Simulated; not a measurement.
# AlIn3As4: what the fields show

Input file:

```
crystal:
  lattice:
    - [4.3130467523, 0.0, 0.0]
    - [0.0, 4.3130467523, 0.0]
    - [0.0, 0.0, 12.0557726029]
  atoms:
    - { symbol: Al, position: [0.0, 0.0, 0.0] }
    - { symbol: In, position: [0.5, 0.5, 0.2403170433] }
    - { symbol: In, position: [0.0, 0.0, 0.5] }
    - { symbol: In, position: [0.5, 0.5, 0.7596829567] }
    - { symbol: As, position: [0.5, 0.0, 0.1089760924] }
    - { symbol: As, position: [0.0, 0.5, 0.3701497244] }
    - { symbol: As, position: [0.5, 0.0, 0.6298502756] }
    - { symbol: As, position: [0.0, 0.5, 0.8910239076] }
basis:
  ecutwfc: 420
kpoints:
  mp_grid: { grid: [10, 10, 4] }
hamiltonian:
  xc: pbe
scf:
  occupations: { method: gaussian, width: 0.1 }
output:
  forces: true
  stress: true
  eigenvalues: true
  write_density: true
  write_potential: true
  elf: true
  volumetric_format: npy
relax:
  adjacent_minimum: "off"
  f_tol: 0.01
  max_steps: 80
  cell: { stress_tol: 0.05 }
```

Launched as:

```sh
dft run input.yaml --threads 1 --pin off --max-ram 2560MiB --backend cpu --events-out ev --progress --plain --runs-dir out
```

Below, planes, directions and counts refer to the conventional cell (a = 4.29 Å, b = 4.29 Å, c = 12.16 Å, α = 90.00°, β = 90.00°, γ = 90.00°).

The fields are those of the relaxed geometry.

Space group P-4m2; a structure generated by program, which may or may not match a known phase.

Theory: DFT PBE, scalar-relativistic, plane waves, PAW.

In a PAW calculation such maps are meaningful between the atoms, not at the nuclei.

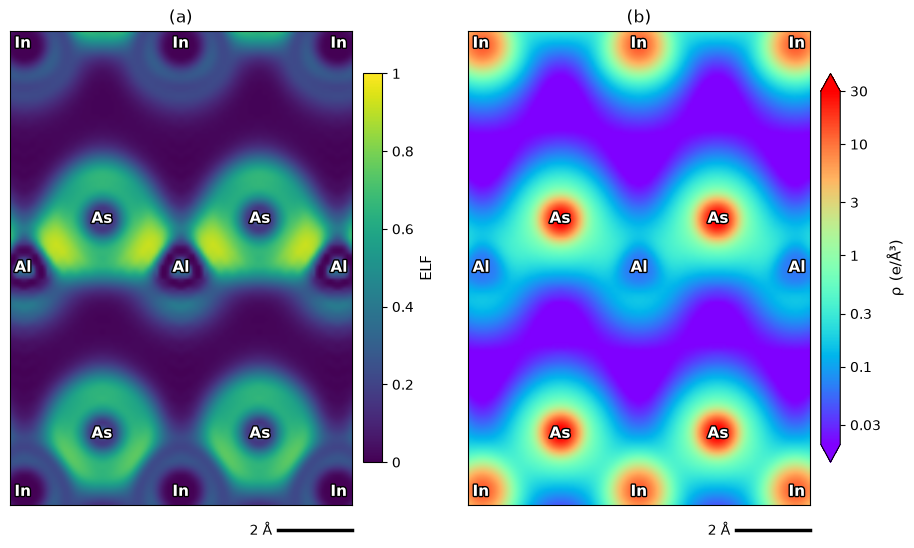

Figure 1. (a) electron localisation function; (b) valence pseudo-density on the (010) plane of the conventional cell.

> Interpret the plot.

The section cuts through Al, In and As sites.
Al–As (2.52 Å): the density is about 0.43 e/Å³ at the midpoint; the ELF peaks at about 0.90 between the atoms.
In–As (2.66 Å): ρ at the midpoint is about 0.39 e/Å³; the ELF peaks at about 0.75 between the atoms.
Between the atoms the lowest density in this plane is 0.01 e/Å³.

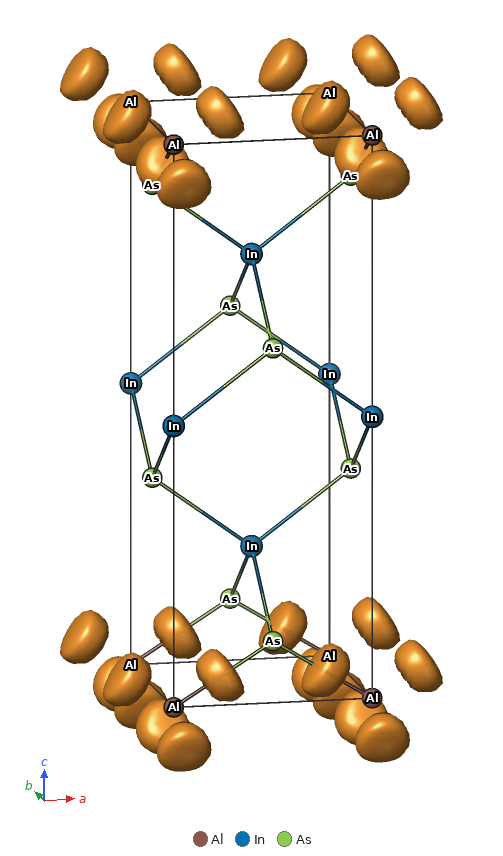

Figure 2. Isosurface of the ELF at 0.8 (orange), seen slightly off an axis. Only the valence region is drawn (cores and ρ < 0.01 e/Å³ removed). Sticks mark near contacts.

> Describe the localisation domains.

At this value the surface marks out four regions between bonded Al–As atoms, counted in one cell of 8 atoms. Regions shared between cells count once.

> Does the calculation make it a metal, or give it a gap?

It has no gap at the Fermi level at this level of theory.

Cost: the PBE cell relaxation behind this (8 atoms in its input) took 4.8 min on one thread of Intel Xeon at 2.7 GHz, with a peak memory of 0.9 GiB. The host was shared with other jobs. The program was a development build.
